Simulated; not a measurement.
# What a change does: band-structure calculation on MgTe

System: MgTe (P6₃mc, 4 atoms in the cell).
Method of run A: DFT, r2SCAN, plane waves, PAW, no spin polarisation.

The structure was built on a prototype by a generator. The geometry comes from this level: r2SCAN (a point of a series of strains). Text and figures count atoms from 1; the logs count them from 0 in places.

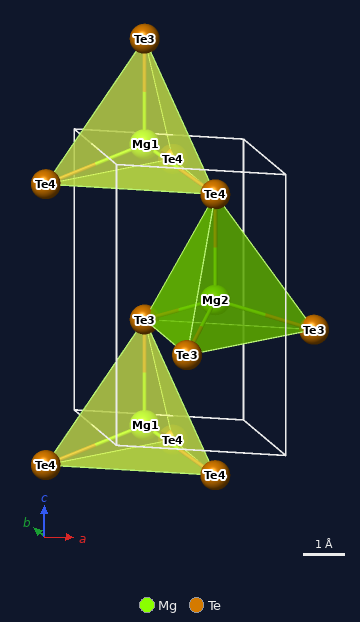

The input geometry (polyhedral view of the cell of the calculation, seen slightly off an axis; polyhedra are completed across the faces of the cell; atoms are numbered from 1 in the order of the input). An atom can appear more than once, as a periodic image.

## Input, run A
```yaml
crystal:
  lattice:
    - [4.39453022, 0.0, 0.0]
    - [-2.19726511, 3.8057748082, 0.0]
    - [0.0, 0.0, 7.1568856891]
  atoms:
    - { symbol: Mg, position: [0.3333333333, 0.6666666667, -0.0006080519] }
    - { symbol: Mg, position: [0.6666666667, 0.3333333333, 0.4993919481] }
    - { symbol: Te, position: [0.3333333333, 0.6666666667, 0.3756080519] }
    - { symbol: Te, position: [0.6666666667, 0.3333333333, 0.8756080519] }
kpoints:
  mp_grid: { grid: [6, 6, 4] }
  band_path:
    path:
      - [0.0, 0.0, 0.0]
      - [0.5, 0.0, 0.0]
      - [0.3333333333, 0.3333333333, 0.0]
      - [0.0, 0.0, 0.5]
      - [0.5, 0.0, 0.5]
      - [0.3333333333, 0.3333333333, 0.5]
      - [-0.010417, 0.005208, 0.0]
    npoints: 1
hamiltonian:
  xc: r2scan
scf:
  occupations: { method: fixed }
  n_extra_bands: 5
output:
  forces: true
  stress: true
  eigenvalues: true
```

Command:
```bash
dft run input.yaml --threads 2 --pin off --max-ram 29491MiB --backend cpu --events-out ev --progress --plain --runs-dir out
```

Hardware: 2 threads of AMD EPYC (Zen 3), 1656 GiB of memory available, shared host.

## Output, shortened to warnings, some set-up lines, iterations and results (run A)
```
Basis set: ecut = 500 eV, 3015 PW (Γ), exchange–correlation on 144×144×216 points (64 copies of the dense FFT grid, shifted against one another)
Symmetry: 12 space group operations
k-points: 21 of 144 (time reversal used)
Initial density: superposition of atomic densities (neutral atoms: chi_scale 0, normalization atom), corrected by the library's trained network
[...]
SCF iter   1: F=—  HF=-17846.386787 eV  |F-HF|=—  |Δ(HF+E_count)|=         —  Δρ=4.62e-3  dr2=1.06e-2  dr2_τ=5.05e-3  ethr=1.77e-3  ⟨swp⟩=5.0  Hψ=2361  notcnv=0  defer=59
SCF iter   2: F=—  HF=-17846.445464 eV  |F-HF|=—  |Δ(HF+E_count)|=   5.87e-2  Δρ=2.26e-3  dr2=4.87e-3  dr2_τ=7.33e-5  ethr=2.03e-5  ⟨swp⟩=3.1  Hψ=1542  notcnv=0  defer=62
SCF iter   3: F=—  HF=-17846.446357 eV  |F-HF|=—  |Δ(HF+E_count)|=   8.93e-4  Δρ=5.52e-4  dr2=5.19e-4  dr2_τ=1.58e-5  ethr=9.37e-6  ⟨swp⟩=2.2  Hψ=1223  notcnv=0  defer=62
SCF iter   4: F=—  HF=-17846.446408 eV  |F-HF|=—  |Δ(HF+E_count)|=   5.17e-5  Δρ=1.19e-4  dr2=1.97e-5  dr2_τ=2.38e-7  ethr=9.97e-7  ⟨swp⟩=2.0  Hψ=830  notcnv=0  defer=62
SCF iter   5: F=—  HF=-17846.446423 eV  |F-HF|=—  |Δ(HF+E_count)|=   1.48e-5  Δρ=3.06e-5  dr2=8.15e-7  dr2_τ=2.43e-8  ethr=3.80e-8  ⟨swp⟩=2.0  Hψ=1176  notcnv=0  defer=23
SCF iter   6: F=-17846.446424 eV  HF=-17846.446424 eV  |F-HF|=1.71e-8  |Δ(HF+E_count)|=   2.58e-7  Δρ=4.01e-6  dr2=2.32e-8  dr2_τ=2.98e-10  ethr=1.92e-10  ⟨swp⟩=12.2  Hψ=3874 …
SCF 1 converged in 6 iterations: F = -17846.446424 eV  dr2 = 2.32e-8
NSCF: frozen V_eff on 7 k-points
SCF converged after 6 iterations
Free energy (F): -17846.446424 eV
Harris-Foulkes:  -17846.446424 eV  (|F-HF|=1.71e-8)
Internal energy: -17846.446424 eV  (E = F + TS)
E sigma→0 (E₀):  -17846.446424 eV
Fermi energy:    5.302305 eV
--- Per-component energies (eV) ---
  E_band       = -1328.835930
  E_kinetic    = 516.346297
  E_local      = -6355.779121  (includes V_loc(G=0)·N_el)
  E_nonlocal   = -427.379589
  E_hartree    = 3048.289023
  E_xc         = -287.432272
  E_vxc        = -305.390833  (∫ρ·V_xc dr)
  E_paw        = -9966.733693  (= ΣΔE_a)
  E_vpaw       = -871.834262  (= ΣTr[D̂ρ^β])
  E_aug_tail   = -0.000080  (compensation charges beyond the density's cutoff)
  E_vtau       = 18.623958  (kinetic-family band-sum trace: ∫τ·v_τ [+ j·A + Jᵃ·Aᵃ] dr)
  E_ewald      = -4374.274283
  E_core_change = 0.517295  (= ΣΔE_core)
  E_smearing   = -0.000000  (= −TS)
  E_closure    = 0.000000  (closes the sum)
  Σ components = -17846.446424   (vs F -17846.446424, Δ=0.00e0)
--- Forces (eV/Å), atoms counted from 1 ---
  atom   1  Mg     0.00000000    -0.00000000     0.00132893
  atom   2  Mg     0.00000000     0.00000000     0.00132893
  atom   3  Te    -0.00000000     0.00000000    -0.00140537
  atom   4  Te     0.00000000    -0.00000000    -0.00140537
  max |Σ_I F_I| component: 1.53e-4 eV/Å
--- Stress (GPa, compression-positive) ---
        5.863043      -0.000000       0.000000
       -0.000000       5.863043      -0.000000
        0.000000       0.000000       5.864951
  P = ⅓ Tr σ = 5.8637 GPa (58.637 kbar)
```

The input of run B differs as follows (lines with − go, lines with + come):
```diff
-  xc: r2scan
+  xc: pbe
-  occupations: { method: fixed }
+  occupations: { method: fermi_dirac, width: 0.02 }
```

What does this change do to the results?

The total energies belong to different methods, so their difference says nothing on which is more stable or more accurate. The gap on the mesh goes from 3.60 to 3.04 eV. The pressure goes from 5.86 to 6.46 GPa. The functional changes from r2SCAN to PBE. The number of SCF iterations is the same. The default cutoff goes from 500 to 420 eV with the change. The plane waves at Γ go from 3015 to 2333. On the same kind of shared host run B took about 0.48 times as long.

## Output, shortened to warnings, some set-up lines, iterations and results (run B)
```
Basis set: ecut = 420 eV, 2333 PW (Γ), exchange–correlation on 60×60×96 points (8 copies of the dense FFT grid, shifted against one another)
Symmetry: 12 space group operations
k-points: 21 of 144 (time reversal used)
Initial density: superposition of atomic densities (neutral atoms: chi_scale 0, normalization atom), corrected by the library's trained network
[...]
SCF iter   1: F=—  HF=-17810.726414 eV  |F-HF|=—  |Δ(HF+E_count)|=         —  Δρ=6.78e-4  dr2=9.31e-4  ethr=1.77e-3  ⟨swp⟩=8.4  Hψ=3132  notcnv=0
SCF iter   2: F=—  HF=-17810.724326 eV  |F-HF|=—  |Δ(HF+E_count)|=   2.09e-3  Δρ=4.32e-4  dr2=4.44e-4  ethr=1.79e-6  ⟨swp⟩=3.2  Hψ=1602  notcnv=0  defer=17
SCF iter   3: F=—  HF=-17810.724292 eV  |F-HF|=—  |Δ(HF+E_count)|=   3.32e-5  Δρ=1.97e-4  dr2=3.61e-5  ethr=8.53e-7  ⟨swp⟩=2.7  Hψ=1107  notcnv=0  defer=17
SCF iter   4: F=—  HF=-17810.724249 eV  |F-HF|=—  |Δ(HF+E_count)|=   4.32e-5  Δρ=8.61e-5  dr2=8.77e-6  ethr=6.95e-8  ⟨swp⟩=2.0  Hψ=1109  notcnv=0  defer=17
SCF iter   5: F=—  HF=-17810.724249 eV  |F-HF|=—  |Δ(HF+E_count)|=   5.64e-7  Δρ=1.58e-5  dr2=4.03e-7  ethr=1.69e-8  ⟨swp⟩=2.0  Hψ=1134  notcnv=0  defer=17
SCF iter   6: F=-17810.724249 eV  HF=-17810.724249 eV  |F-HF|=7.23e-9  |Δ(HF+E_count)|=   4.42e-7  Δρ=4.04e-6  dr2=2.99e-8  ethr=1.92e-10  ⟨swp⟩=9.5  Hψ=3157  notcnv=0
SCF 1 converged in 6 iterations: F = -17810.724249 eV  dr2 = 2.99e-8
NSCF: frozen V_eff on 7 k-points
SCF converged after 6 iterations
Free energy (F): -17810.724249 eV
Harris-Foulkes:  -17810.724249 eV  (|F-HF|=7.23e-9)
Internal energy: -17810.724249 eV  (E = F + TS)
E sigma→0 (E₀):  -17810.724249 eV
Fermi energy:    7.087494 eV
--- Per-component energies (eV) ---
  E_band       = -1274.555117
  E_kinetic    = 517.326606
  E_local      = -6352.726498  (includes V_loc(G=0)·N_el)
  E_nonlocal   = -427.715523
  E_hartree    = 3046.288127
  E_xc         = -308.898900
  E_vxc        = -286.279026  (∫ρ·V_xc dr)
  E_paw        = -9910.723417  (= ΣΔE_a)
  E_vpaw       = -817.734259  (= ΣTr[D̂ρ^β])
  E_aug_tail   = -0.000362  (compensation charges beyond the density's cutoff)
  E_ewald      = -4374.274283
  E_smearing   = -0.000000  (= −TS)
  E_closure    = 0.000000  (closes the sum)
  Σ components = -17810.724249   (vs F -17810.724249, Δ=0.00e0)
--- Forces (eV/Å), atoms counted from 1 ---
  atom   1  Mg     0.00000000    -0.00000000    -0.00197623
  atom   2  Mg     0.00000000     0.00000000    -0.00197623
  atom   3  Te     0.00000000     0.00000000     0.00196372
  atom   4  Te    -0.00000000    -0.00000000     0.00196372
  max |Σ_I F_I| component: 2.50e-5 eV/Å
--- Stress (GPa, compression-positive) ---
        6.473289       0.000000       0.000000
        0.000000       6.473289       0.000000
        0.000000       0.000000       6.426151
  P = ⅓ Tr σ = 6.4576 GPa (64.576 kbar)
```

## The two runs side by side

| quantity | run A | run B |
| --- | --- | --- |
| outcome | converged | converged |
| free energy per atom (eV) | −4461.6116 | −4452.6811 |
| gap on the mesh (eV) | 3.60 | 3.04 |
| pressure (GPa) | 5.86 | 6.46 |
| largest force (eV/Å) | 0.001 | 0.002 |
| SCF iterations | 6 | 6 |
| irreducible k-points | 21 | 21 |
| plane waves at Γ | 3015 | 2333 |
| wall time (shared host) | 6.2 s | 3 s |

For run A: The cell is under a pressure of 5.9 GPa at this level, so it is not at its volume of zero pressure. For run B: The cell is under a pressure of 6.5 GPa at this level, so it is not at its volume of zero pressure.
